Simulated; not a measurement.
**B3N: a changed input and its effect**

System: B3N (I4/mmm, 4 atoms in the cell).
Method of run A: DFT PBE, scalar-relativistic, plane waves, PAW, spin-polarised.

The structure was built on a prototype by a generator; it need not be a known phase. Text and figures count atoms from 1; the logs count them from 0 in places.

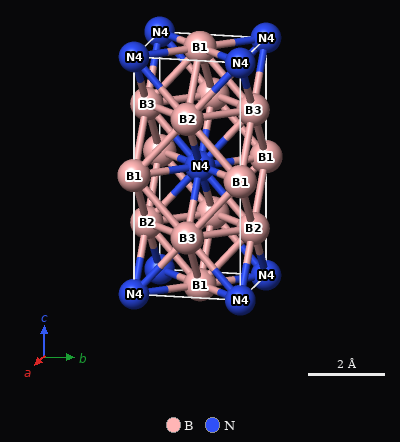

Fig. 1: The structure as given in the input (ball-and-stick view of the cell 2 times as large as that of the calculation, set on its symmetry axes, seen slightly off an axis; atoms are numbered from 1 in the order of the input). Near neighbours in the crystal (not all of them lie inside the picture): B has 8 B at 2.03 to 2.16 Å and 4 N at 2.03 to 2.16 Å; N has 12 B at 2.03 to 2.16 Å.

## Input, run A
```yaml
crystal:
  lattice:
    - [-1.4383264989, 1.4383264989, 3.2128851665]
    - [1.4383264989, -1.4383264989, 3.2128851665]
    - [1.4383264989, 1.4383264989, -3.2128851665]
  atoms:
    - { symbol: B, position: [0.5, 0.5, 0.0] }
    - { symbol: B, position: [0.25, 0.75, 0.5] }
    - { symbol: B, position: [0.75, 0.25, 0.5] }
    - { symbol: "N", position: [0.0, 0.0, 0.0], spin: 1.0 }
basis:
  ecutwfc: 420
kpoints:
  mp_grid: { grid: [8, 8, 8] }
hamiltonian:
  xc: pbe
scf:
  occupations: { method: gaussian, width: 0.1 }
  lower_state_search: "off"
output:
  forces: true
  stress: true
  eigenvalues: true
  populations: true
magnetization:
  spin_polarized: true
```

Command:
```bash
dft run input.yaml --threads 1 --pin off --max-ram 2560MiB --backend cpu --events-out ev --progress --plain --runs-dir out
```

Hardware: 1 thread of Intel Xeon @ 2.50GHz (Skylake/Cascade Lake), 256 GiB of memory available, shared host.

## Output, shortened to warnings, some set-up lines, iterations and results (run A)
```
WARN: the starting moments were not kept: the SCF closed with an absolute magnetisation of 2.6e-6 μB, where they sum to 1 μB in size (1 site). That is at most 0.1 of that sum. Measured as dr2_m measures the in/out step, that magnetisation stands 1.9e-12 eV from none, at or under the dr2_threshold of 1.0e-7 eV: it is no larger than a step whose dr2_m would equal this threshold. The system may hold …
Basis set: ecut = 420 eV, 527 PW (Γ), exchange–correlation on 54×54×54 points (8 copies of the dense FFT grid, shifted against one another)
Symmetry: 16 space group operations
k-points: 59 of 512
Initial density: superposition of atomic densities (chi_scale 0.1, normalization cell, long waves kept (reshape's long-wave potential 0.02 eV rms))
[...]
SCF iter   1: F=—  HF=-842.837171 eV  |F-HF|=—  |Δ(HF+E_count)|=         —  Δρ=4.64e-2 (↑4.64e-2 ↓2.55e-2)  dr2=1.01e0  dr2_m=1.96e-1  M=0.325 μB ∫|m|=0.384 μB  β_m=0.30  …
SCF iter   2: F=—  HF=-842.747309 eV  |F-HF|=—  |Δ(HF+E_count)|=   8.99e-2  Δρ=2.94e-2 (↑2.94e-2 ↓2.44e-2)  dr2=3.50e-1  dr2_m=1.21e-1  M=0.301 μB ∫|m|=0.342 μB  β_m=0.30  …
SCF iter   3: F=—  HF=-842.706905 eV  |F-HF|=—  |Δ(HF+E_count)|=   4.04e-2  Δρ=2.12e-2 (↑1.74e-2 ↓2.12e-2)  dr2=6.77e-2  dr2_m=7.54e-2  M=0.281 μB ∫|m|=0.306 μB  β_m=0.30  …
SCF iter   4: F=—  HF=-842.711961 eV  |F-HF|=—  |Δ(HF+E_count)|=   5.06e-3  Δρ=1.47e-2 (↑1.45e-2 ↓1.47e-2)  dr2=6.17e-3  dr2_m=5.06e-2  M=0.256 μB ∫|m|=0.273 μB  β_m=0.30  …
SCF iter   5: F=—  HF=-842.725782 eV  |F-HF|=—  |Δ(HF+E_count)|=   1.38e-2  Δρ=1.21e-2 (↑1.21e-2 ↓1.18e-2)  dr2=1.06e-3  dr2_m=3.45e-2  M=0.229 μB ∫|m|=0.243 μB  β_m=0.30  …
[... 8 lines ...]
SCF iter  14: F=—  HF=-842.761575 eV  |F-HF|=—  |Δ(HF+E_count)|=   7.01e-8  Δρ=1.42e-5 (↑1.17e-5 ↓1.42e-5)  dr2=1.01e-7  dr2_m=1.86e-8  M=0.000 μB ∫|m|=0.000 μB  β_m=0.92  …
SCF iter  15: F=-842.761575 eV  HF=-842.761575 eV  |F-HF|=7.59e-10  |Δ(HF+E_count)|=   9.54e-9  Δρ=3.96e-6 (↑3.96e-6 ↓2.77e-6)  dr2=2.26e-9  dr2_m=2.20e-9  M=0.000 μB …
SCF iter  16: F=-842.761575 eV  HF=-842.761575 eV  |F-HF|=1.60e-10  |Δ(HF+E_count)|=   3.56e-9  Δρ=1.20e-6 (↑1.03e-6 ↓1.20e-6)  dr2=1.87e-10  dr2_m=2.49e-10  M=0.000 μB …
SCF iter  17: F=-842.761575 eV  HF=-842.761575 eV  |F-HF|=2.50e-12  |Δ(HF+E_count)|=  4.92e-10  Δρ=1.83e-7 (↑9.05e-8 ↓1.83e-7)  dr2=8.20e-12  dr2_m=3.46e-12  M=0.000 μB …
SCF 1 converged in 17 iterations: F = -842.761575 eV  dr2 = 8.20e-12
SCF converged after 17 iterations
Magnetization: 0.0000 μB (7.0000 up, 7.0000 down)
Absolute magnetization: 0.0000 μB (∫|ρ↑−ρ↓|, with the PAW one-centre terms)
Spin contamination: 0.0000 ħ² per cell (⟨S²⟩ above its minimum at these occupations)
Per-site moments (μB) at R_I (Å): [(1.2580270086337899e-6, 0.8390665972693087), (-2.9036967042302538e-9, 0.8390665972693087), (-2.9036967331150343e-9, 0.8390665972693087), (-6.824855461399289e-7, 0.8390665972693087)]
Free energy (F): -842.761575 eV
Harris-Foulkes:  -842.761575 eV  (|F-HF|=2.50e-12)
Internal energy: -842.751967 eV  (E = F + TS)
E sigma→0 (E₀):  -842.756771 eV
Entropy (-TS):   -0.009609 eV (-2.402 meV/atom)
Fermi energy:    12.324020 eV
--- Per-component energies (eV) ---
  E_band       = 61.580751
  E_kinetic    = 259.046795
  E_local      = -157.617219  (includes V_loc(G=0)·N_el)
  E_nonlocal   = 83.928057
  E_hartree    = 43.818738
  E_xc         = -153.260485
  E_vxc        = -186.870901  (∫ρ·V_xc dr)
  E_paw        = -360.554079  (= ΣΔE_a)
  E_vpaw       = -24.543564  (= ΣTr[D̂ρ^β])
  E_aug_tail   = 0.000073  (compensation charges beyond the density's cutoff)
  E_ewald      = -558.113847
  E_smearing   = -0.009609  (= −TS)
  E_closure    = -0.000000  (closes the sum)
  Σ components = -842.761575   (vs F -842.761575, Δ=0.00e0)
--- Forces (eV/Å), atoms counted from 1 ---
  atom   1  B     -0.00000000     0.00000000     0.00000000
  atom   2  B      0.00000000     0.00000000     0.00000000
  atom   3  B     -0.00000000    -0.00000000     0.00000000
  atom   4  N      0.00000000     0.00000000    -0.00000000
  max |Σ_I F_I| component: 1.39e-17 eV/Å
--- Stress (GPa, compression-positive) ---
       -8.350307       0.000000       0.000000
        0.000000      -8.350307       0.000000
        0.000000       0.000000       6.756516
  P = ⅓ Tr σ = -3.3147 GPa (-33.147 kbar)
--- Löwdin populations: 4 sites ---
  site symbol       q [e]    m [muB]
     0      B      2.8058     0.0000
     1      B      2.9211    -0.0000
     2      B      2.9211    -0.0000
     3      N      5.2609    -0.0000
  spilling = 0.006511 (of n_electrons = 14.000000)
```

The input of run B differs as follows (lines with − go, lines with + come):
```diff
-    - { symbol: "N", position: [0.0, 0.0, 0.0], spin: 1.0 }
+    - { symbol: "N", position: [0.0, 0.0, 0.0] }
-  populations: true
-magnetization:
-  spin_polarized: true
```

What does this change do to the results?

The energy is the same within 0.01 meV per atom. The SCF takes 6 iterations against 17. On the same kind of shared host run B took about 0.25 times as long. The two runs start from different initial densities, which also moves the count.

## Output, shortened to warnings, some set-up lines, iterations and results (run B)
```
Basis set: ecut = 420 eV, 527 PW (Γ), exchange–correlation on 54×54×54 points (8 copies of the dense FFT grid, shifted against one another)
Symmetry: 16 space group operations
k-points: 59 of 512
Initial density: superposition of atomic densities (neutral atoms: chi_scale 0, normalization atom), corrected by the library's trained network
[...]
SCF iter   1: F=—  HF=-842.767245 eV  |F-HF|=—  |Δ(HF+E_count)|=         —  Δρ=8.35e-3  dr2=2.70e-2  ethr=1.77e-3  ⟨swp⟩=5.0  Hψ=3525  notcnv=0
SCF iter   2: F=—  HF=-842.763345 eV  |F-HF|=—  |Δ(HF+E_count)|=   3.90e-3  Δρ=4.63e-3  dr2=8.70e-3  ethr=1.93e-4  ⟨swp⟩=1.0  Hψ=1121  notcnv=0
SCF iter   3: F=—  HF=-842.761601 eV  |F-HF|=—  |Δ(HF+E_count)|=   1.74e-3  Δρ=5.93e-4  dr2=1.05e-4  ethr=6.21e-5  ⟨swp⟩=2.4  Hψ=971  notcnv=0
SCF iter   4: F=—  HF=-842.761577 eV  |F-HF|=—  |Δ(HF+E_count)|=   2.44e-5  Δρ=7.72e-5  dr2=1.23e-6  ethr=7.53e-7  ⟨swp⟩=2.1  Hψ=965  notcnv=0
SCF iter   5: F=—  HF=-842.761575 eV  |F-HF|=—  |Δ(HF+E_count)|=   1.21e-6  Δρ=1.38e-5  dr2=5.07e-8  ethr=8.79e-9  ⟨swp⟩=2.1  Hψ=1013  notcnv=0
SCF iter   6: F=-842.761575 eV  HF=-842.761575 eV  |F-HF|=7.05e-11  |Δ(HF+E_count)|=   7.90e-9  Δρ=2.32e-6  dr2=7.46e-10  ethr=3.62e-10  ⟨swp⟩=2.3  Hψ=2116  notcnv=0
SCF 1 converged in 6 iterations: F = -842.761575 eV  dr2 = 7.46e-10
SCF converged after 6 iterations
Free energy (F): -842.761575 eV
Harris-Foulkes:  -842.761575 eV  (|F-HF|=7.05e-11)
Internal energy: -842.751967 eV  (E = F + TS)
E sigma→0 (E₀):  -842.756771 eV
Entropy (-TS):   -0.009609 eV (-2.402 meV/atom)
Fermi energy:    12.324017 eV
--- Per-component energies (eV) ---
  E_band       = 61.580715
  E_kinetic    = 259.046838
  E_local      = -157.617335  (includes V_loc(G=0)·N_el)
  E_nonlocal   = 83.928078
  E_hartree    = 43.818808
  E_xc         = -153.260490
  E_vxc        = -186.870908  (∫ρ·V_xc dr)
  E_paw        = -360.554092  (= ΣΔE_a)
  E_vpaw       = -24.543577  (= ΣTr[D̂ρ^β])
  E_aug_tail   = 0.000073  (compensation charges beyond the density's cutoff)
  E_ewald      = -558.113847
  E_smearing   = -0.009609  (= −TS)
  E_closure    = 0.000000  (closes the sum)
  Σ components = -842.761575   (vs F -842.761575, Δ=0.00e0)
--- Forces (eV/Å), atoms counted from 1 ---
  atom   1  B     -0.00000000     0.00000000     0.00000000
  atom   2  B      0.00000000     0.00000000     0.00000000
  atom   3  B     -0.00000000    -0.00000000     0.00000000
  atom   4  N      0.00000000     0.00000000    -0.00000000
  max |Σ_I F_I| component: 6.94e-18 eV/Å
--- Stress (GPa, compression-positive) ---
       -8.350422      -0.000000      -0.000000
       -0.000000      -8.350422       0.000000
        0.000000       0.000000       6.756664
  P = ⅓ Tr σ = -3.3147 GPa (-33.147 kbar)
```

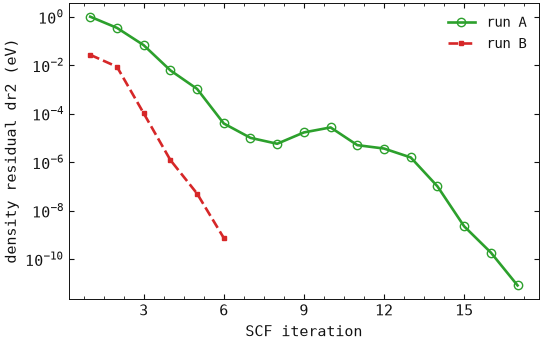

Fig. 2: Convergence of the two runs: density residual dr2 against the SCF iteration. Run A takes 17 iterations in all, and run B takes 6.

## The two runs side by side

```csv
quantity,run A,run B
outcome,converged,converged
free energy per atom (eV),−210.6904,−210.6904
"energy per atom, smearing taken to zero (eV)",−210.6892,−210.6892
gap on the mesh (eV),0.00,0.00
net moment of the cell (μB),0.00,–
absolute moment of the cell (μB),0.00,–
pressure (GPa),−3.31,−3.31
largest force (eV/Å),0.000,0.000
SCF iterations,17,6
irreducible k-points,59,59
plane waves at Γ,527,527
wall time (shared host),8.6 s,2.2 s
```

For run A: Warnings: starting moments were lost or changed.
